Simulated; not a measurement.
# Al8GaSb10: density-of-states calculation (part 1 of 2)

System: Al8GaSb10 (P1, 19 atoms in the cell).
Method: DFT PBE, scalar-relativistic, plane waves, PAW, no spin polarisation.

The structure was built on a prototype by a generator; it need not be a known phase. It belongs to a series of runs on one base structure; here: 1 of 2 Ga atoms taken out at random, relaxed. Figures and captions count atoms from 1; the log counts them from 0 in places.

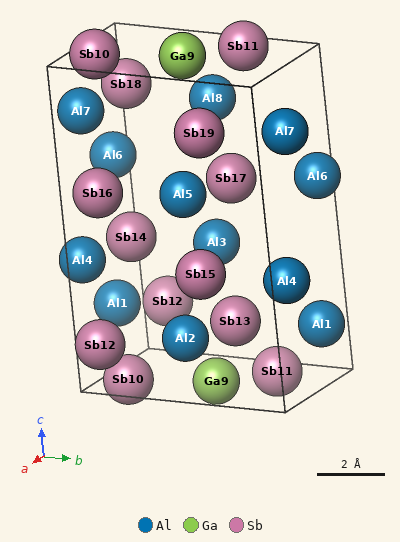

Figure 1. The input geometry (spheres-only view of the cell of the calculation, seen slightly off an axis; atoms are numbered from 1 in the order of the input). An atom can appear more than once, as a periodic image.

**Results in brief**

```csv
quantity,value
outcome,converged
space group (tolerance 0.01 Å),P1 (1)
electrons treated,187
free energy,−72929.0325 eV
Fermi energy,6.076 eV
gap on the k-point mesh,none (metallic)
pressure,0.02 GPa
largest force (length of the vector),0.086 eV/Å
hardware,"4 threads of Intel Xeon (Granite Rapids), 192 GiB of memory available, shared host"
wall time,52 s (CPU time 3.4 min)
peak memory,2.7 GiB
```

**Input file**
```yaml
crystal:
  lattice:
    - [4.379946, 0.002487, -6.125436]
    - [-4.360249, 0.078158, -6.112295]
    - [2.098599, 10.665543, -3.128548]
  atoms:
    - { symbol: Al, position: [0.3938594872, 0.0087494743, 0.1926366387] }
    - { symbol: Al, position: [0.9057505736, 0.5109852093, 0.1848907165] }
    - { symbol: Al, position: [0.3006793656, 0.4982762043, 0.3981380877] }
    - { symbol: Al, position: [0.8062295259, 0.0060219296, 0.3805266937] }
    - { symbol: Al, position: [0.7026446935, 0.4998347806, 0.5989651495] }
    - { symbol: Al, position: [0.18869028, 0.9911064924, 0.6196159767] }
    - { symbol: Al, position: [0.5956000495, 0.9995112665, 0.8098492474] }
    - { symbol: Al, position: [0.1011760266, 0.4810287037, 0.8143281808] }
    - { symbol: Ga, position: [0.4947386884, 0.4946244005, 0.9976091193] }
    - { symbol: Sb, position: [0.6634884963, 0.1211066336, 0.0010580542] }
    - { symbol: Sb, position: [0.1268395752, 0.6696351694, 0.9893434109] }
    - { symbol: Sb, position: [0.0307660863, 0.1303705938, 0.1579917812] }
    - { symbol: Sb, position: [0.5256232649, 0.6314781733, 0.1949608531] }
    - { symbol: Sb, position: [0.4150772651, 0.1201159574, 0.406143644] }
    - { symbol: Sb, position: [0.9285642892, 0.6271429605, 0.3915539047] }
    - { symbol: Sb, position: [0.8222532824, 0.1221791277, 0.595572321] }
    - { symbol: Sb, position: [0.3243757653, 0.6117726082, 0.6054773369] }
    - { symbol: Sb, position: [0.1957048317, 0.0950957063, 0.8463059945] }
    - { symbol: Sb, position: [0.7340335153, 0.6231252571, 0.7996859012] }
basis:
  ecutwfc: 420
kpoints:
  mp_grid: { grid: [5, 5, 3] }
hamiltonian:
  xc: pbe
scf:
  occupations: { method: gaussian, width: 0.1 }
  n_extra_bands: 9
output:
  forces: true
  stress: true
  eigenvalues: true
  populations: true
  dos:
    method: { smearing: { sigma: 0.1, scheme: gaussian } }
    projected: true
    de: 0.02
  write_density: true
  write_potential: true
  elf: true
  volumetric_format: npy
```

Command:
```bash
dft run input.yaml --threads 4 --pin off --max-ram 9216MiB --backend cpu --events-out ev --progress --plain --runs-dir out
```

**The program's output**
```
scf.n_extra_bands = 9 over 94 filled bands (N_el = 187.0): the run solves 103 bands
Engine: dft, x86_64-unknown-linux-gnu
Pseudopotentials: kind: paw
Pseudopotential: Al, paw, valence charge 3, recommended cutoff 420 eV (normal), Al.paw
Pseudopotential: Ga, paw, valence charge 13, recommended cutoff 420 eV (normal), Ga.paw
Pseudopotential: Sb, paw, valence charge 15, recommended cutoff 420 eV (normal), Sb.paw
Functional definition: PBE
  parameter kappa = 0.804
  parameter beta = 0.06672455060314922
  exchange = pbe_x(kappa = kappa, mu = beta*pi^2/3)
  correlation = pbe_c(beta = beta)
Crystal: 19 atoms, lattice volume = 570.261 Å³
Basis set: ecut = 420 eV, 11157 PW (Γ), exchange–correlation on 108×108×160 points (8 copies of the dense FFT grid, shifted against one another)
Bands: 103, of which v1, the nominal top of the filled ones, is band 94 counted from 1 (93 counted from 0)
Symmetry: 1 space group operations
Space group: P1 (ITA 1), of the structure as read, at distance tolerance 8.3e-5 Å
k-points: 38 of 75 (time reversal used)
Non-local potential: Al, projectors of the file, l = 0: 2, l = 1: 2, l = 2: 1
Non-local potential: Ga, projectors of the file, l = 0: 2, l = 1: 2, l = 2: 3, l = 3: 1
Non-local potential: Sb, projectors of the file, l = 0: 2, l = 1: 2, l = 2: 2, l = 3: 2
PAW form: soft (Blöchl's): semilocal exchange-correlation on the pseudo side does not see the compensation charge
PAW one-centre angular grid: Al, 110 points (default); XC on 64 Gauss nodes
PAW one-centre angular grid: Ga, 590 points (default); XC on 64 Gauss nodes
PAW one-centre angular grid: Sb, 590 points (default); XC on 64 Gauss nodes
Initial density: superposition of atomic densities (neutral atoms: chi_scale 0, normalization atom), corrected by the library's trained network
Initial wavefunctions: pseudopotential atomic-orbital guess
Functional: x = pbe(κ = 0.804, μ = 0.2195149727645171), c = pbe(β = 0.06672455060314922)
SCF iter   1: F=—  HF=-72929.073646 eV  |F-HF|=—  |Δ(HF+E_count)|=         —  Δρ=2.67e-3  dr2=1.75e-1  ethr=1.77e-3  ⟨swp⟩=6.7  Hψ=16265  notcnv=0
preconditioner: auto → LDOS  [metal: Δε(μ)=0.007 eV  Ē_g=7.420 eV  σ=0.100 eV  W_gap=0.04  n_scr=112 (ndim 8)  ℏωp=14.5 eV  f_vac=0.014  D(μ)=5.12/eV (n_scr^D=22)  β→1.0]
SCF iter   2: F=—  HF=-72929.036953 eV  |F-HF|=—  |Δ(HF+E_count)|=   3.67e-2  Δρ=1.18e-3  dr2=1.71e-2  ethr=9.35e-5  ⟨swp⟩=2.0  Hψ=7620  notcnv=0  defer=18
preconditioner: auto → Kerker (q_TF=auto, 2.266 Å⁻¹)  [metal: Δε(μ)=0.004 eV  Ē_g=7.402 eV  σ=0.100 eV  W_gap=0.02  n_scr=112 (ndim 8)  ℏωp=14.5 eV  f_vac=0.009  D(μ)=5.46/eV (n_scr^D=22)  β→0.5]
SCF iter   3: F=—  HF=-72929.032798 eV  |F-HF|=—  |Δ(HF+E_count)|=   4.16e-3  Δρ=4.45e-4  dr2=3.02e-3  ethr=9.13e-6  ⟨swp⟩=2.0  Hψ=6620  notcnv=0  defer=18
SCF iter   4: F=—  HF=-72929.032621 eV  |F-HF|=—  |Δ(HF+E_count)|=   1.76e-4  Δρ=2.47e-4  dr2=6.59e-4  ethr=1.62e-6  ⟨swp⟩=2.0  Hψ=5489  notcnv=0  defer=18
SCF iter   5: F=—  HF=-72929.032361 eV  |F-HF|=—  |Δ(HF+E_count)|=   2.60e-4  Δρ=1.04e-4  dr2=1.58e-4  ethr=3.53e-7  ⟨swp⟩=2.0  Hψ=5472  notcnv=0  defer=18
SCF iter   6: F=—  HF=-72929.032363 eV  |F-HF|=—  |Δ(HF+E_count)|=   1.51e-6  Δρ=4.50e-5  dr2=3.22e-5  ethr=8.46e-8  ⟨swp⟩=2.0  Hψ=5475  notcnv=0  defer=18
SCF iter   7: F=—  HF=-72929.032511 eV  |F-HF|=—  |Δ(HF+E_count)|=   1.48e-4  Δρ=1.64e-5  dr2=3.94e-6  ethr=1.72e-8  ⟨swp⟩=2.0  Hψ=5556  notcnv=0  defer=4
SCF iter   8: F=—  HF=-72929.032513 eV  |F-HF|=—  |Δ(HF+E_count)|=   1.94e-6  Δρ=6.37e-6  dr2=8.06e-7  ethr=2.11e-9  ⟨swp⟩=2.0  Hψ=5291  notcnv=0  defer=2
SCF iter   9: F=—  HF=-72929.032513 eV  |F-HF|=—  |Δ(HF+E_count)|=   3.74e-7  Δρ=2.28e-6  dr2=1.37e-7  ethr=4.31e-10  ⟨swp⟩=2.0  Hψ=5290  notcnv=0  defer=2
SCF iter  10: F=-72929.032513 eV  HF=-72929.032513 eV  |F-HF|=2.97e-9  |Δ(HF+E_count)|=   3.94e-8  Δρ=7.95e-7  dr2=1.47e-8  ethr=5.35e-11  ⟨swp⟩=15.8  Hψ=26345  notcnv=0
SCF 1 converged in 10 iterations: F = -72929.032513 eV  dr2 = 1.47e-8
  greatest PAW one-centre occupation: 0.996 electrons in one spin orbital (limit 2), on the Sb atom at site 10 (counted from 0), in its partial waves of l = 2
```

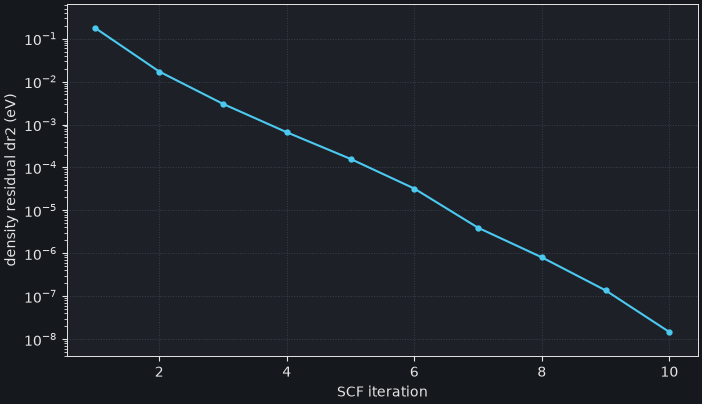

Figure 2. Convergence of the self-consistent field: density residual dr2 against the SCF iteration. The residual falls at every step.

```
SCF converged after 10 iterations
Free energy (F): -72929.032513 eV
Harris-Foulkes:  -72929.032513 eV  (|F-HF|=2.97e-9)
Internal energy: -72929.005517 eV  (E = F + TS)
E sigma→0 (E₀):  -72929.019015 eV
Entropy (-TS):   -0.026997 eV (-1.421 meV/atom)
Fermi energy:    6.075868 eV
--- Per-component energies (eV) ---
  E_band       = -2161.668789
  E_kinetic    = 2355.775111
  E_local      = -22113.843180  (includes V_loc(G=0)·N_el)
  E_nonlocal   = 4139.630475
  E_hartree    = 10051.159316
  E_xc         = -1760.042434
  E_vxc        = -1237.503429  (∫ρ·V_xc dr)
  E_paw        = -51493.620434  (= ΣΔE_a)
  E_vpaw       = -5408.047652  (= ΣTr[D̂ρ^β])
  E_aug_tail   = -0.000145  (compensation charges beyond the density's cutoff)
  E_ewald      = -14108.064225
  E_smearing   = -0.026997  (= −TS)
  E_closure    = -0.000000  (closes the sum)
  Σ components = -72929.032513   (vs F -72929.032513, Δ=0.00e0)
--- Forces (eV/Å), atoms counted from 1 ---
  atom   1  Al    -0.04120740     0.01266130     0.00100653
  atom   2  Al     0.03360247    -0.02428328     0.02080228
  atom   3  Al     0.01736402     0.01932313     0.04632703
  atom   4  Al     0.00123044     0.00850205     0.03396970
  atom   5  Al     0.00189273    -0.00681783     0.04025350
  atom   6  Al     0.01455372     0.03567756     0.04863347
  atom   7  Al    -0.05807587     0.04649712     0.00175394
  atom   8  Al     0.04593111    -0.00048899     0.01896007
  atom   9  Ga    -0.00802011     0.02583125     0.03901020
  atom  10  Sb     0.03486731    -0.00921949     0.02232116
  atom  11  Sb    -0.02745036     0.01954641    -0.01020351
  atom  12  Sb    -0.00934714     0.06420169    -0.02833783
  atom  13  Sb     0.00480498    -0.03220444    -0.00571000
  atom  14  Sb    -0.00492236    -0.03813653    -0.05584992
  atom  15  Sb    -0.00055265     0.02483193    -0.04826381
  atom  16  Sb     0.01877251    -0.04720490    -0.03033978
  atom  17  Sb    -0.04187319    -0.01434088    -0.04464598
  atom  18  Sb     0.00998904    -0.07325097    -0.04407789
  atom  19  Sb     0.00844240    -0.01112041    -0.00560258
  max |Σ_I F_I| component: 6.57e-6 eV/Å
--- Stress (GPa, compression-positive) ---
        0.012935       0.009486      -0.046863
        0.009486       0.029288       0.065494
       -0.046863       0.065494       0.029200
  P = ⅓ Tr σ = 0.0238 GPa (0.238 kbar)
--- Band table (eV; the first three rows and the last of 38) ---
  k-point 0: bands = ["-22.5081", "-22.4986", "-22.4894", "-22.4369", "-22.4345", "-22.3518", "-22.3471", "-22.3383", "-22.3003", "-22.2961", "-22.2037", "-22.2028", "-22.1969", "-22.1950", "-22.1872", "-22.1809", "-22.1783", "-22.1731", "-22.1714", "-22.1671", "-22.1393", "-22.1314", "-22.1255", "-22.1242", "-22.1223", "-22.1216", "-22.1146", "-22.1136", "-22.1125", "-22.1101", "-22.1037", "-22.1020", "-22.1006", "-22.0999", "-22.0995", "-22.0894", "-22.0875", "-22.0792", "-22.0753", "-22.0642", "-22.0588", "-22.0566", "-22.0544", "-22.0504", "-22.0499", "-22.0492", "-22.0369", "-22.0359", "-22.0352", "-22.0327", "-8.3817", "-8.3744", "-8.3592", "-8.3325", "-8.3273", "-4.5008", "-3.6099", "-3.4915", "-3.1341", "-2.9615", "-2.9426", "-2.5324", "-2.4591", "-2.3946", "-2.3175", "0.4351", "0.8221", "0.9041", "0.9160", "0.9819", "1.1512", "1.6492", "2.4659", "2.9023", "3.0176", "3.1051", "3.1690", "3.5281", "3.8601", "3.8967", "4.0061", "4.0746", "4.2580", "4.2985", "4.3294", "4.3692", "4.9067", "5.2916", "5.6277", "5.6667", "5.7461", "5.8183", "6.5962", "6.6804", "6.8418", "7.5237", "7.7235", "7.7465", "7.8520", "8.6909", "8.8599", "8.9426", "9.3311"]
```
